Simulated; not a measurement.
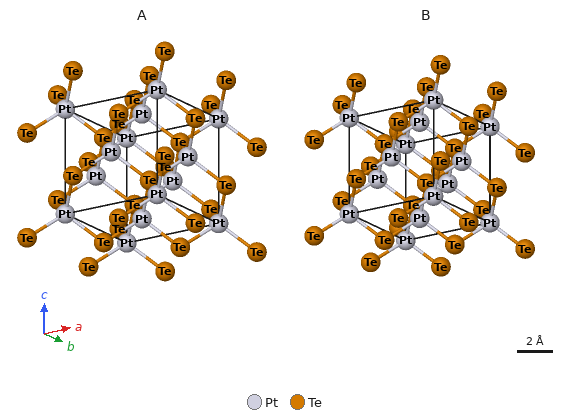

Two geometries of a crystal of TePt (a generated structure, set up in F-43m), drawn at one scale. One is the start of a relaxation, the other its converged end. The picture is a ball-and-stick view of the conventional cell (4 times the calculation's cell), seen from a free direction. Lengths and directions refer to the drawn axes.

Theory: Kohn-Sham DFT of a periodic cell, PBE0, built-in PAW. Settings: plane-wave cutoff 420 eV; k-point mesh 4 × 4 × 4; occupations fermi-dirac; smearing width 0.05 eV; no spin polarisation; cell and atoms relaxed; force threshold 0.01 eV/Å; at most 40 steps.

### Which geometry has the lower energy?

Structure B is the relaxed one. The run lets cell and atoms move. No atom moves by more than 0.005 Å relative to the cell. Cell: a = b = c 6.490 → 5.955 Å (−8.2 %). Volume −22.7 %. Some distances before and after: Pt–Te 2.810 → 2.579 Å. The space group stays F-43m (No. 216). The energy falls by 398 meV per atom in 5 accepted moves (6 points after the start). All forces vanish by symmetry, so only the cell relaxes. Pressure: −12.61 GPa at the start and −0.02 GPa at the end. At 1 point the geometry stayed and the basis and grid were re-selected for the new cell (energy shift of 1.7 meV per atom at most each time). Cost: 44 s on 1 × NVIDIA H100 80GB HBM3 with 2 threads of AMD EPYC 7R13 Processor (Zen 3), on a shared host, peak memory 1.9 GiB.
